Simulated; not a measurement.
**Two runs on C**

System: C (Im-3m, 1 atom in the cell).
Method of run A: DFT, RPBE, plane waves (420 eV) with PAW, scalar-relativistic, no spin polarisation.

Text and figures count atoms from 1; the logs count them from 0 in places.

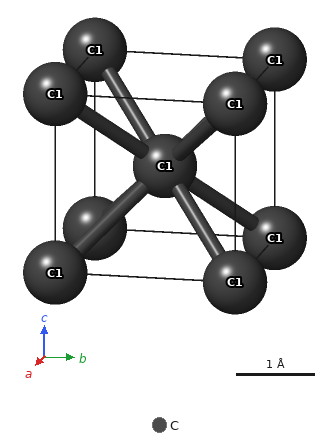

The input geometry (ball-and-stick view of the cell 2 times as large as that of the calculation, set on its symmetry axes, seen slightly off an axis; atoms are numbered from 1 in the order of the input). Near neighbours in the crystal (not all of them lie inside the picture): C has 8 C at 2.07 Å.

### Input, run A
```yaml
crystal:
  lattice:
    - [-1.1952113087, 1.1952113087, 1.1952113087]
    - [1.1952113087, -1.1952113087, 1.1952113087]
    - [1.1952113087, 1.1952113087, -1.1952113087]
  atoms:
    - { symbol: C, position: [0.0, 0.0, 0.0] }
hamiltonian:
  xc: rpbe
  pseudopotentials:
    kind: paw
    paw:
      C: "pseudopotentials/C.paw"
basis:
  ecutwfc: 420
  fft_grid_basis: typed
kpoints:
  mp_grid: { grid: [21, 21, 21], shift: [0, 0, 0] }
magnetization:
  spin_polarized: false
scf:
  occupations: { method: fermi_dirac, width: 0.1 }
  lower_state_search: "off"
output:
  stress: true
  write_density: true
  write_potential: true
  elf: true
  volumetric_format: npy
```

Hardware: 2 threads of an x86-64 CPU, shared host.

### Output, shortened to warnings, some set-up lines, iterations and results (run A)
```
Basis set: ecut = 420 eV, 135 PW (Γ)
Symmetry: 48 space group operations
k-points: 286 of 9261
Initial density: superposition of atomic densities (neutral atoms: chi_scale 0, normalization atom), corrected by the library's trained network
[...]
SCF iter   1: F=—  HF=-247.892746 eV  |F-HF|=—  |Δ(HF+E_count)|=         —  Δρ=4.90e-3  dr2=7.17e-4  ethr=1.77e-3  ⟨swp⟩=5.0  Hψ=13167  notcnv=0
SCF iter   2: F=—  HF=-247.892421 eV  |F-HF|=—  |Δ(HF+E_count)|=   3.26e-4  Δρ=2.46e-3  dr2=1.91e-4  ethr=1.79e-5  ⟨swp⟩=1.0  Hψ=4004  notcnv=0
SCF iter   3: F=—  HF=-247.892431 eV  |F-HF|=—  |Δ(HF+E_count)|=   9.94e-6  Δρ=6.15e-4  dr2=1.63e-5  ethr=4.77e-6  ⟨swp⟩=2.2  Hψ=2221  notcnv=0
SCF iter   4: F=—  HF=-247.892426 eV  |F-HF|=—  |Δ(HF+E_count)|=   4.30e-6  Δρ=2.71e-4  dr2=3.11e-6  ethr=4.07e-7  ⟨swp⟩=1.0  Hψ=1670  notcnv=0
SCF iter   5: F=-247.892425 eV  HF=-247.892425 eV  |F-HF|=4.11e-9  |Δ(HF+E_count)|=   8.27e-7  Δρ=2.04e-5  dr2=1.66e-8  ethr=7.76e-8  ⟨swp⟩=2.0  Hψ=2220  notcnv=0
SCF iter   6: F=-247.892425 eV  HF=-247.892425 eV  |F-HF|=4.60e-12  |Δ(HF+E_count)|=   2.68e-9  Δρ=4.43e-7  dr2=5.59e-12  ethr=4.15e-10  ⟨swp⟩=3.5  Hψ=6554  notcnv=0
SCF 1 converged in 6 iterations: F = -247.892425 eV  dr2 = 5.59e-12
SCF converged after 6 iterations
Free energy (F): -247.892425 eV
Harris-Foulkes:  -247.892425 eV  (|F-HF|=4.60e-12)
Internal energy: -247.880370 eV  (E = F + TS)
E sigma→0 (E₀):  -247.886398 eV
Entropy (-TS):   -0.012055 eV (-12.055 meV/atom)
Fermi energy:    11.273862 eV
--- Per-component energies (eV) ---
  E_band       = 16.166028
  E_kinetic    = 78.761625
  E_local      = -38.976732  (includes V_loc(G=0)·N_el)
  E_nonlocal   = 27.726974
  E_hartree    = 4.958369
  E_xc         = -46.399719
  E_vxc        = -57.369647  (∫ρ·V_xc dr)
  E_paw        = -98.557308  (= ΣΔE_a)
  E_vpaw       = -3.892940  (= ΣTr[D̂ρ^β])
  E_aug_tail   = 0.000001  (compensation charges beyond the density's cutoff)
  E_ewald      = -175.378767
  E_core_change = -0.014814  (= ΣΔE_core)
  E_smearing   = -0.012055  (= −TS)
  E_closure    = 0.000000  (closes the sum)
  Σ components = -247.892425   (vs F -247.892425, Δ=0.00e0)
--- Stress (GPa, compression-positive) ---
       -0.403907      -0.000000       0.000000
       -0.000000      -0.403907       0.000000
        0.000000       0.000000      -0.403907
  P = ⅓ Tr σ = -0.4039 GPa (-4.039 kbar)
```

For run B the input was changed thus:
```diff
-    - [-1.1952113087, 1.1952113087, 1.1952113087]
-    - [1.1952113087, -1.1952113087, 1.1952113087]
-    - [1.1952113087, 1.1952113087, -1.1952113087]
+    - [-1.2412255342, 1.2412255342, 1.2412255342]
+    - [1.2412255342, -1.2412255342, 1.2412255342]
+    - [1.2412255342, 1.2412255342, -1.2412255342]
```

How does run B compare with run A?

With the same functional and potentials, run B lies 43.6 meV per atom higher. The pressure goes from −0.40 to −14.97 GPa. The volume per atom goes from 6.83 to 7.65 Å³. The number of SCF iterations is the same. The plane waves at Γ go from 135 to 141.

### Output, shortened to warnings, some set-up lines, iterations and results (run B)
```
Basis set: ecut = 420 eV, 141 PW (Γ)
Symmetry: 48 space group operations
k-points: 286 of 9261
Initial density: superposition of atomic densities (neutral atoms: chi_scale 0, normalization atom), corrected by the library's trained network
[...]
SCF iter   1: F=—  HF=-247.849074 eV  |F-HF|=—  |Δ(HF+E_count)|=         —  Δρ=3.68e-3  dr2=3.48e-4  ethr=1.77e-3  ⟨swp⟩=5.0  Hψ=13112  notcnv=0
SCF iter   2: F=—  HF=-247.848800 eV  |F-HF|=—  |Δ(HF+E_count)|=   2.74e-4  Δρ=2.09e-3  dr2=1.42e-4  ethr=8.70e-6  ⟨swp⟩=1.1  Hψ=4036  notcnv=0
SCF iter   3: F=—  HF=-247.848833 eV  |F-HF|=—  |Δ(HF+E_count)|=   3.30e-5  Δρ=1.14e-3  dr2=6.46e-5  ethr=3.55e-6  ⟨swp⟩=2.0  Hψ=2246  notcnv=0
SCF iter   4: F=—  HF=-247.848814 eV  |F-HF|=—  |Δ(HF+E_count)|=   1.97e-5  Δρ=4.79e-4  dr2=1.18e-5  ethr=1.61e-6  ⟨swp⟩=1.0  Hψ=1680  notcnv=0
SCF iter   5: F=—  HF=-247.848810 eV  |F-HF|=—  |Δ(HF+E_count)|=   4.07e-6  Δρ=9.25e-5  dr2=4.46e-7  ethr=2.96e-7  ⟨swp⟩=2.0  Hψ=2169  notcnv=0
SCF iter   6: F=-247.848809 eV  HF=-247.848809 eV  |F-HF|=4.83e-9  |Δ(HF+E_count)|=   1.43e-7  Δρ=1.49e-5  dr2=1.17e-8  ethr=2.50e-9  ⟨swp⟩=7.7  Hψ=10280  notcnv=0
SCF 1 converged in 6 iterations: F = -247.848809 eV  dr2 = 1.17e-8
SCF converged after 6 iterations
Free energy (F): -247.848809 eV
Harris-Foulkes:  -247.848809 eV  (|F-HF|=4.83e-9)
Internal energy: -247.834195 eV  (E = F + TS)
E sigma→0 (E₀):  -247.841502 eV
Entropy (-TS):   -0.014615 eV (-14.615 meV/atom)
Fermi energy:    9.466832 eV
--- Per-component energies (eV) ---
  E_band       = 10.989129
  E_kinetic    = 76.191131
  E_local      = -44.794409  (includes V_loc(G=0)·N_el)
  E_nonlocal   = 27.788348
  E_hartree    = 5.906209
  E_xc         = -45.630891
  E_vxc        = -56.314686  (∫ρ·V_xc dr)
  E_paw        = -98.402575  (= ΣΔE_a)
  E_vpaw       = -3.693222  (= ΣTr[D̂ρ^β])
  E_aug_tail   = 0.000001  (compensation charges beyond the density's cutoff)
  E_ewald      = -168.877194
  E_core_change = -0.014814  (= ΣΔE_core)
  E_smearing   = -0.014615  (= −TS)
  E_closure    = -0.000000  (closes the sum)
  Σ components = -247.848809   (vs F -247.848809, Δ=0.00e0)
--- Stress (GPa, compression-positive) ---
      -14.967271      -0.000000       0.000000
       -0.000000     -14.967271      -0.000000
       -0.000000       0.000000     -14.967271
  P = ⅓ Tr σ = -14.9673 GPa (-149.673 kbar)
```

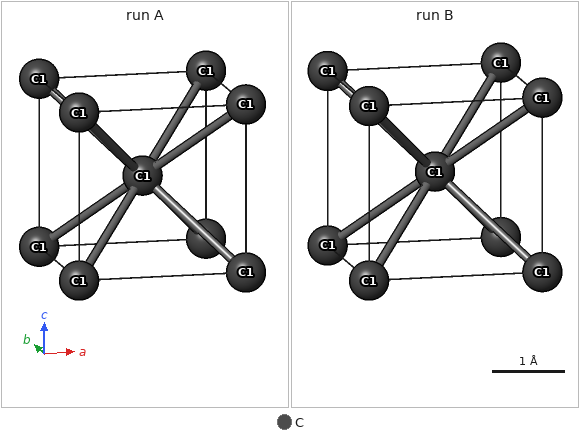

The two input geometries at one scale (ball-and-stick view of the cell 2 times as large as that of the calculation, set on its symmetry axes, seen slightly off an axis). No atom moves by more than 0.005 Å relative to the cell. The drawn cell changes as follows: a = b = c 2.390 → 2.482 Å (+3.8 %); the volume changes by +12.0 %. Among the contacts that change: C1–C1 2.070 → 2.150 Å.

### The two runs side by side

| quantity | run A | run B |
| --- | --- | --- |
| outcome | converged | converged |
| free energy per atom (eV) | −247.8924 | −247.8488 |
| energy per atom, smearing taken to zero (eV) | −247.8864 | −247.8415 |
| pressure (GPa) | −0.40 | −14.97 |
| volume per atom (Å³) | 6.83 | 7.65 |
| SCF iterations | 6 | 6 |
| irreducible k-points | 286 | 286 |
| plane waves at Γ | 135 | 141 |
| wall time (shared host) | 1.2 s | 0.97 s |

For run B: The cell is under a tension of 15.0 GPa at this level, so it is not at its volume of zero pressure.
